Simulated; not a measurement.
MnO

```cif
data_structure
_symmetry_space_group_name_H-M 'P 1'
_symmetry_Int_Tables_number 1
_cell_length_a 4.7864
_cell_length_b 4.7864
_cell_length_c 4.7864
_cell_angle_alpha 90.000
_cell_angle_beta 90.000
_cell_angle_gamma 90.000
_cell_volume 109.65
loop_
_atom_site_label
_atom_site_type_symbol
_atom_site_fract_x
_atom_site_fract_y
_atom_site_fract_z
_atom_site_occupancy
Mn1 Mn 0.50000 0.50000 0.00000 1
Mn2 Mn 0.00000 0.50000 0.50000 1
Mn3 Mn 0.00000 0.00000 0.00000 1
Mn4 Mn 0.50000 0.00000 0.50000 1
O1 O 0.25000 0.75000 0.25000 1
O2 O 0.75000 0.75000 0.75000 1
O3 O 0.75000 0.25000 0.25000 1
O4 O 0.25000 0.25000 0.75000 1
```

Space group F-43m; a generated structure, not necessarily the stable one; built by placing these elements on a known structure type; spin-polarised.

The calculation used Kohn-Sham DFT of a periodic cell, HSE03, built-in PAW.

Core electrons are frozen (PAW), and the valence fields are smoothed inside the atomic spheres.

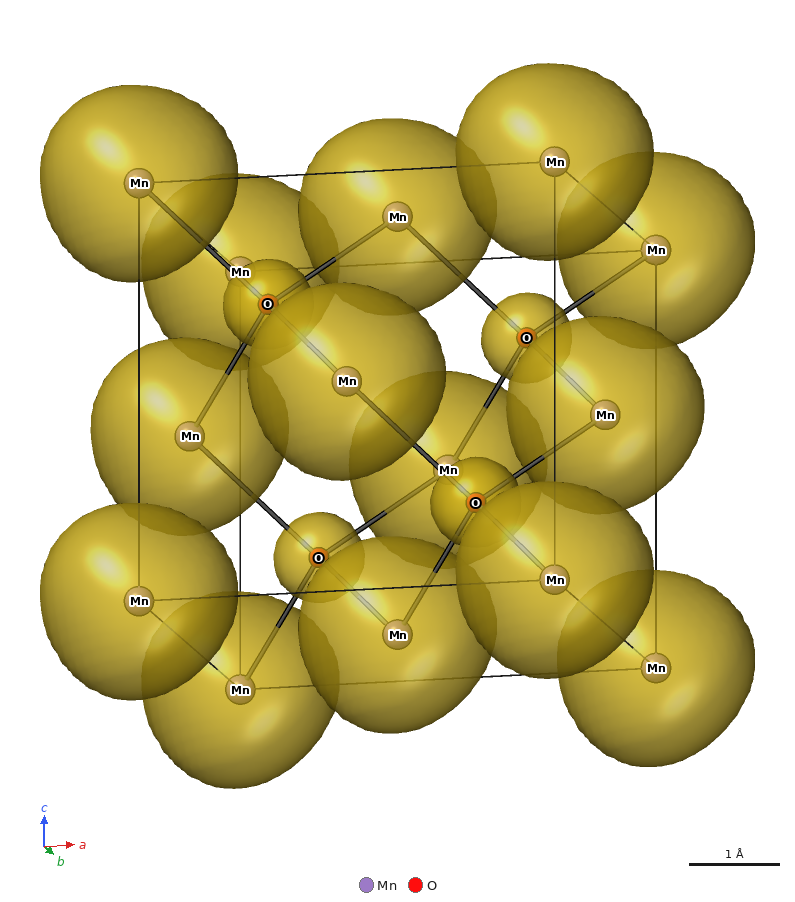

Figure 1. Isosurfaces of the spin density (up minus down) at +0.1 (yellow) and −0.1 e/Å³ (cyan), seen at an oblique angle. Sticks mark near contacts.

Which atoms carry the moments, and with what signs?

The largest spin moments sit on Mn: +4.1 μB (×4) in one cell of 8 atoms, with smaller moments on other sites: O (up to +0.17 μB): parallel main moments, as the calculation's own cell holds one site of this kind. The cell of the calculation (2 atoms) carries 5.0 μB of net spin moment. Only one sign reaches the isovalue.

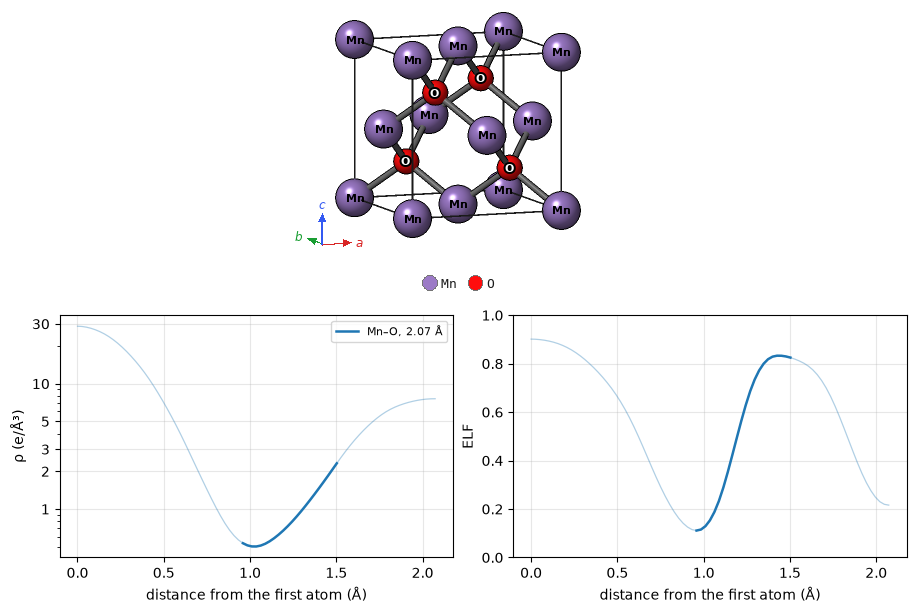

Figure 2. Valence electron density and ELF along straight lines between neighbouring atoms. Thin, pale parts lie inside the atomic spheres. The structure is drawn too.

What can be read from the curves?

Mn–O (2.07 Å): the density is about 0.5 e/Å³ at the midpoint; the ELF peaks at about 0.85 in the valence shell of O, 0.6 Å from its nucleus, and is about 0.15 at the midpoint: no shared electron pair shows on this line.

The HSE03 cell relaxation behind this (2 atoms in its input) took 80 s of wall time on one NVIDIA H100 GPU, with 2 threads of AMD EPYC 7R13 (Zen 3). The host was shared, so the time is rough. The program was a development build.
